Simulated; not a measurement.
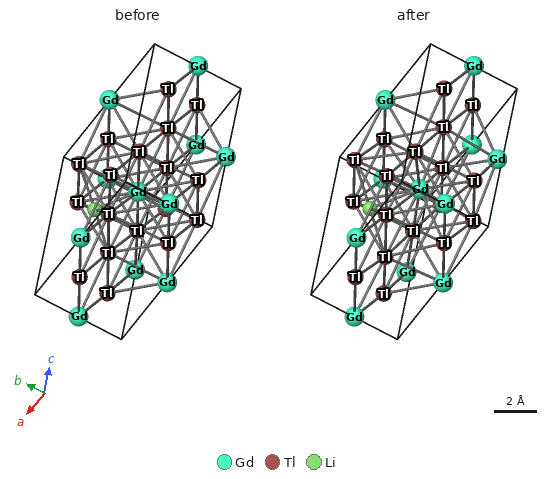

The structure of a defect cell of composition LiGd₄Tl₁₂ before (left) and after (right) a relaxation, at one scale.

A ball-and-stick model of the cell of the calculation (origin shifted), seen from a free direction.

Atoms near the defect were shaken at random by about 0.05 Å in each direction, so part of the fall in energy undoes that.

Method: DFT PBEsol, scalar-relativistic, plane waves, PAW. (plane-wave cutoff 420 eV; k-point mesh 3 × 3 × 3; occupations gaussian; smearing width 0.05 eV; collinear spin; atoms relaxed in a fixed cell; force threshold 0.03 eV/Å; at most 40 steps)

**What changed between the two?**

The largest move is that of a Gd atom, 0.31 Å along [−1 −1 0]. Largest moves by element: Gd 0.31 Å, Tl 0.24 Å, Li 0.08 Å. The cell stays as it was. Near-neighbour distances that change, for instance: Gd–Tl 3.235 → 3.635 Å, Gd–Tl 3.261 → 3.619 Å, Gd–Tl 3.276 → 3.629 Å, Tl–Tl 3.160 → 3.506 Å. Bond angles that change, for instance: Tl–Li–Tl 174.5° → 179.3°, Gd–Li–Tl 85.6° → 89.6°, Tl–Li–Tl 85.6° → 89.5°. Over 3 geometry steps the energy falls by 1.347 eV per cell of the calculation. Largest force component: 2.5 eV/Å at the start, 0.011 eV/Å at the end. Cost: 85 s on 8 threads of AMD EPYC 9R45 96-Core Processor (Zen 5), on a shared host, peak memory 3.4 GiB.

Limits of the set-up: the periodic images lie only 8.1 Å apart, so the values are limited by the cell's size.
